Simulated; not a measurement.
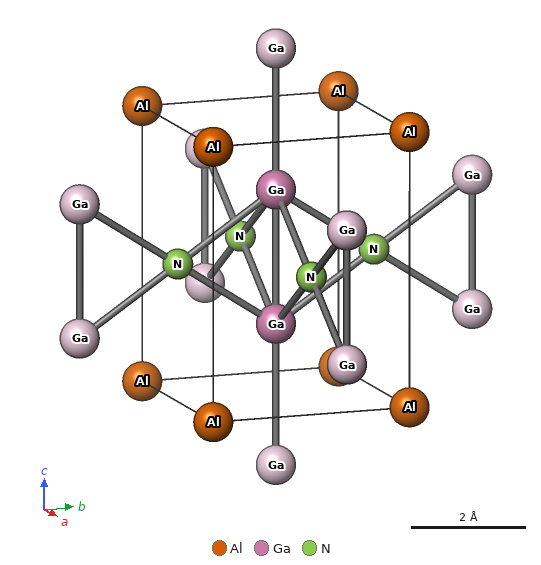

The crystal in a ball-and-stick representation, seen slightly off an axis. The lines enclose the conventional unit cell; boundary atoms appear with their images. Bonded neighbours in the next cells are drawn too, in fainter colours. Cell: a = 3.68 Å, b = 3.68 Å, c = 4.96 Å, α = 90.00°, β = 90.00°, γ = 90.00°.

The initial geometry was a structure type filled with these elements by a generator (whether the compound takes this form wasn't checked). Earlier steps of the study, as a rule a relaxation of our own, may have changed the cell and positions, so they can lie some per cent off the listed ones. It went into a calculation with the program.

Notes on the structure:

The material is AlGa2N2. It belongs to space group P4/mmm (No. 123) and has a primitive tetragonal lattice. With Z = 1, the cell contains 1 Al, 2 Ga, 2 N. Going by the bonds shown, the numbers of neighbours are Ga 6 and N 4.

The calculation used an electronic-structure code, DFT PBE, scalar-relativistic, plane waves, PAW, with a cutoff energy of 420 eV, k-grid 10×10×8, Gaussian smearing of 0.1 eV, no spin polarisation.

How large a gap does the method give, if there is one?

No gap: in this calculation bands cross the Fermi level.

What net charge does each kind of atom have (Bader)?

Al +0.69 e; Ga +0.73 e; N -1.08 e.

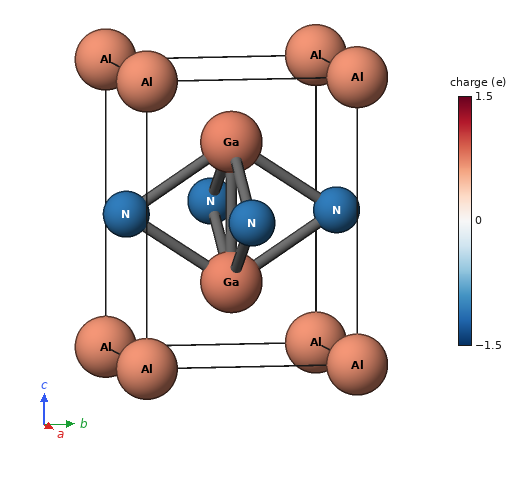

The atoms coloured by those charges. The run's cell of 5 atoms is drawn.

Are forces and stress small enough to call this relaxed?

Yes. All forces vanish to within 0.01 eV/Å. The pressure is 0.0 GPa, close to zero.

Timing: the PBE single point behind this (5 atoms in its input) took 2.3 min (wall time) on one thread of Intel Xeon at 2.5 GHz (Skylake/Cascade Lake), with a peak memory of 0.51 GiB. Launch command: `dft run input.yaml --threads 1 --pin off --max-ram 2560MiB --backend cpu --events-out ev --progress --plain --runs-dir out`. The host was shared, so the time is rough. The program was a development build.
